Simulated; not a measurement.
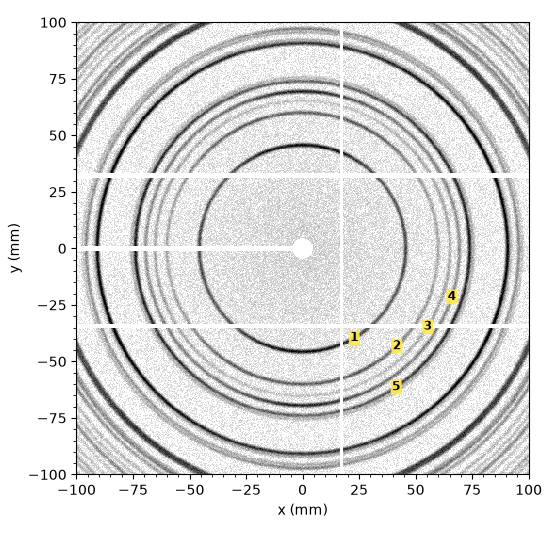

Simulated X-ray powder rings on a flat area detector normal to the beam: λ = 0.4133 Å, sample-to-detector distance 540 mm, axes in mm from the beam centre, for a sample with fibre texture (March–Dollase model, fibre axis vertical in the picture). Kinematic intensities with B = 0.5 Å² for all atoms, without absorption; brightness goes as intensity to the power 0.5, clipped at the top, with counting noise. Reflections closer than the ring width show as one ring.

The sample is TiSiPt, space group Pnma, a = 6.487 Å, b = 3.873 Å, c = 7.467 Å, α = 90.00°, β = 90.00°, γ = 90.00°. Basis of the simulation: the geometry relaxed (final pressure about -10 GPa) with the program, DFT, PAW plane waves, r2scan; the starting structure was generated, so it need not be a known form of this composition.

Q: Measure the numbered rings and index them.

A:
| ring | radius | 2θ (°) | d (Å) | hkl |
| --- | --- | --- | --- | --- |
| 1 | 45.7 mm | 4.84 | 4.90 | 101 |
| 2 | 60.1 mm | 6.35 | 3.73 | 002 |
| 3 | 65.3 mm | 6.89 | 3.44 | 011 |
| 4 | 69.4 mm | 7.32 | 3.24 | 102 |
| 5 | 74.0 mm | 7.80 | 3.04 | 111 |

Q: Which lattice planes lie preferentially normal to the fibre axis?

A: The (1 0 2) planes: ring 4 is concentrated at the top and bottom of the pattern (March parameter 0.55).

Time and hardware: the run behind this (12 atoms in its input) took 5.9 min (wall time) on 2 threads of Intel Xeon Platinum 8259CL (Skylake/Cascade Lake), with a peak memory of 1.3 GiB. The command was `dft run input.yaml --threads 2 --pin off --max-ram 3584MiB --backend cpu --events-out ev --progress --plain --runs-dir out`. The host was shared, so the time is rough. The program was a development build.
